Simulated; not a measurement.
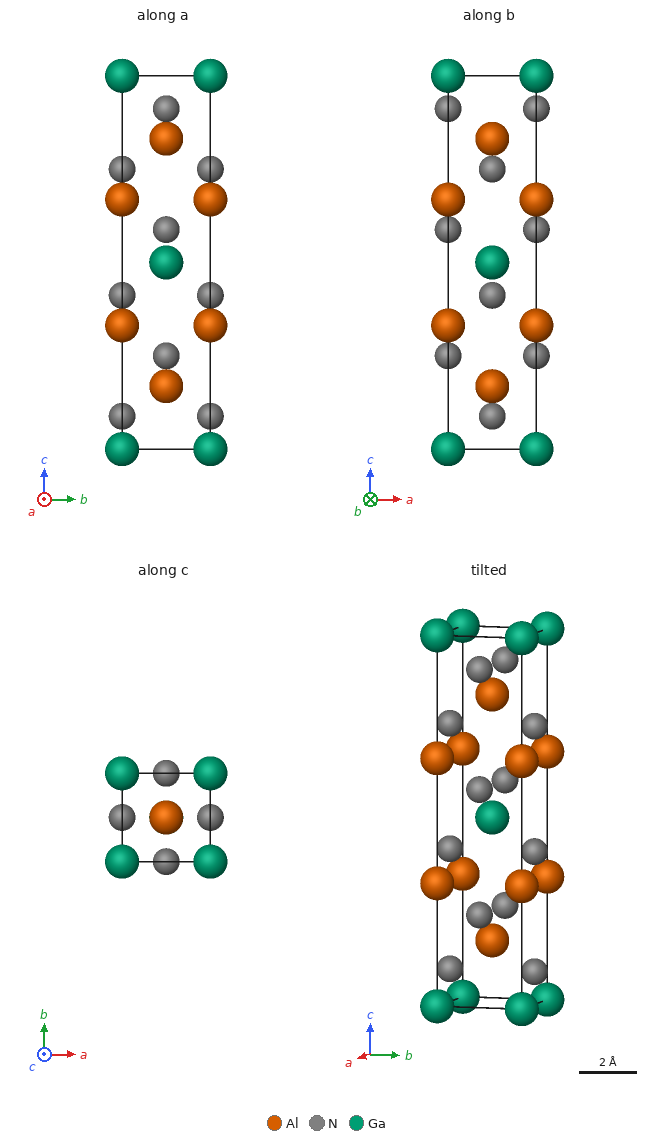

An orthographic spheres-only view of the structure, along the a axis, along the b axis, along the c axis and slightly off an axis. Thin lines show the conventional unit cell, with boundary atoms drawn in all their periodic places.

Lattice parameters: a = 3.151 Å, b = 3.151 Å, c = 13.321 Å, α = 90.00°, β = 90.00°, γ = 90.00°.

**Reconstruct the structure as a table of Wyckoff sites, with free fractional coordinates to two decimals.**

Space group I-4m2 (No. 119).
```tsv
atom	site	x	y	z
Al	4e	0.00	0.00	0.33
N	2c	0.00	0.50	0.25
N	4f	0.50	0.00	0.09
Ga	2a	0.00	0.00	0.00
```

Provenance: a structure type filled with these elements by a generator (whether the compound takes this form wasn't checked). The picture shows the end point of a geometry optimisation with DFT, PBE, plane waves, PAW.

The PBE relaxation behind this (6 atoms in its input) needed 41 s of wall time on 4 threads of Arm Neoverse V2, with a peak memory of 0.54 GiB. The host was shared, and the program was a development build.
